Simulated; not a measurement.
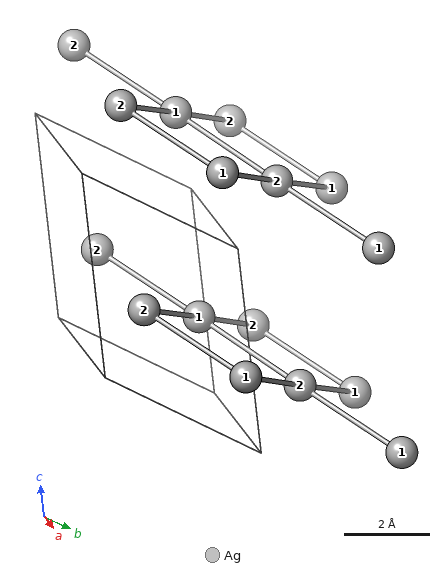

Starting structure of solid Ag (a generated structure, set up in Fmmm) (coarse preliminary run). A ball-and-stick model of the reduced cell, repeated 2 × 2 × 2 with one cell outlined, seen slightly off an axis. Lengths and directions refer to the drawn axes.

Level of theory: DFT PBE+D3(BJ), scalar-relativistic, plane waves, PAW.

Input file:
```yaml
crystal:
  lattice:
    - [0.0, 3.15597717, 3.79749115]
    - [3.14018812, 0.0, 3.79749115]
    - [3.14018812, 3.15597717, 0.0]
  atoms:
    - { symbol: Ag, position: [0.24884851, 0.24884851, 0.75115149] }
    - { symbol: Ag, position: [0.75115149, 0.75115149, 0.24884851] }
basis:
  ecutwfc: 420
kpoints:
  mp_grid: { grid: [4, 4, 4] }
hamiltonian:
  xc: pbe
  dispersion: d3bj
scf:
  occupations: { method: gaussian, width: 0.1 }
  lower_state_search: "off"
output:
  forces: true
  stress: true
  eigenvalues: true
relax:
  adjacent_minimum: "off"
  f_tol: 0.04
  max_steps: 70
  cell: { stress_tol: 0.4 }
```

Command:
```bash
dft run input.yaml --threads 1 --pin off --max-ram 2560MiB --backend cpu --events-out ev --progress --plain --runs-dir out
```

Q: What does the optimiser find from here?

A: The energy falls by 930 meV per atom in 7 accepted moves (8 points after the start). Largest force component: 0.0007 eV/Å at the start, 0.002 eV/Å at the end. Pressure: −7.70 GPa at the start and 0.12 GPa at the end. At 1 point the geometry stayed and the basis and grid were re-selected for the new cell (energy shift of 2.1 meV per atom at most each time). The largest moves relative to the cell, 0.006 Å, are those of Ag1 and Ag2. Ag1 goes along [−1 −1 −2]. The volume changes by −47.8 %, with a = b 4.452 → 3.817 Å (−14.3 %), c 4.928 → 3.814 Å (−22.6 %), α 116.7° → 120.0°, β 116.7° → 120.0°, γ 90.3° → 90.0°. Among the contacts that change: Ag1–Ag2 3.815 → 2.695 Å, Ag1–Ag2 (another image) 3.780 → 2.695 Å, Ag1–Ag2 (another image) 3.156 → 2.699 Å. New near contacts form: Ag1–Ag2 (3.78 → 2.70 Å), Ag1–Ag2 (3.81 → 2.69 Å). Within 0.06 Å the space group is P4/mmm at the start and Pm-3m at the end; at a tighter tolerance it can be lower. Cost: 32 s on 1 thread of Intel(R) Xeon(R) Processor @ 2.50GHz (Skylake/Cascade Lake) (shared host), peak memory 0.36 GiB.

History of the run:

| step | E − E(0), meV/atom | largest force component, eV/Å | pressure, GPa | volume, Å³/atom | note |
| --- | --- | --- | --- | --- | --- |
| 0 | 0.00 | 0.0007 | -7.70 | 37.635 |  |
| 1 | -251.00 | 0.0021 | -8.31 | 32.759 |  |
| 2 | -482.93 | 0.0061 | -7.63 | 28.228 |  |
| 3 | -636.85 | 0.0115 | -6.02 | 24.954 |  |
| 4 | -751.54 | 0.0001 | -5.49 | 22.964 |  |
| 5 | -858.17 | 0.0006 | -3.87 | 21.329 |  |
| 6 | -928.60 | 0.0016 | -0.71 | 19.872 |  |
| 7 | -931.88 | 0.0020 | 0.22 | 19.632 |  |
| 8 | -929.75 | 0.0020 | 0.12 | 19.632 | same geometry, new basis |

Final geometry:

```xyz
2
Lattice="0.0000 2.6991 2.6949 2.6990 0.0000 2.6949 2.6990 2.6991 0.0000" Properties=species:S:1:pos:R:3 pbc="T T T"
Ag    2.6990    2.6991    1.3476
Ag    2.6990    2.6991    4.0423
```

After the run, drawn alike:

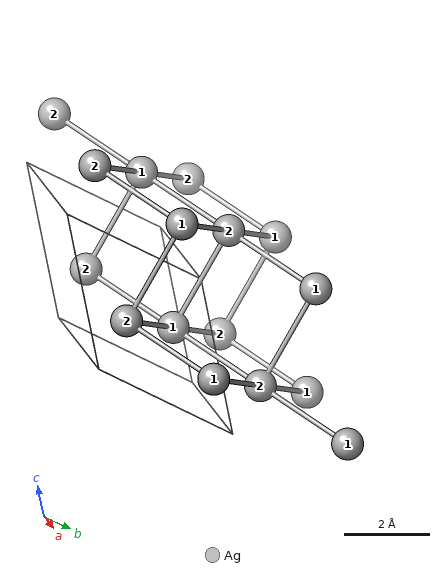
